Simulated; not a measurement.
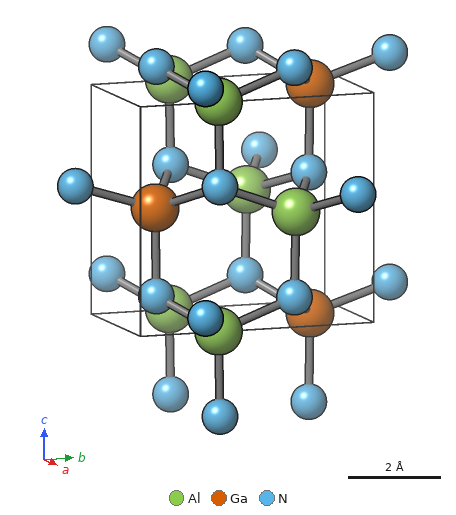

Shown here is a ball-and-stick view of the crystal, taken slightly off an axis. One conventional unit cell is framed, with atoms on its boundary repeated. Some atoms of the next cells are drawn as well.

AlGaN$_{2}$, space group Pmc2_1 (No. 26), a = 3.14 Å, b = 5.44 Å, c = 5.09 Å, α = 90.00°, β = 90.00°, γ = 90.00°.

Calculation details: DFT, PBE with spin-orbit coupling, plane waves, PAW; a 420 eV plane-wave basis, 8×6×6 k-mesh, no moments seeded, so the run stays non-magnetic, spinor wavefunctions.

Is the electronic structure metallic or gapped?

An insulator at this level, with a gap of 3.04 eV, indirect, though the smallest direct gap is only 2 meV larger.

How far is the cell from zero pressure?

The computed pressure is 5.4 GPa (compressed: it would expand).

The structure comes from a structure type filled with these elements by a generator (whether the compound takes this form wasn't checked). Earlier steps of the study, as a rule a relaxation of our own, may have changed the cell and positions, so they can lie some per cent off the listed ones. An electronic-structure calculation with the program was run on it.

At this level of theory the run's own cell isn't at rest (compressed, at 5 GPa), so its distances can differ from those at equilibrium, the more so the softer the solid.

Timing: the run behind this (8 atoms in its input) took 60 s on 4 threads of Arm Neoverse V1, with a peak memory of 1.3 GiB. Command: `dft run input.yaml --threads 4 --pin off --max-ram 6451MiB --backend cpu --events-out ev --progress --plain --runs-dir out`. The host was shared, so the time is rough. The program was a development build.
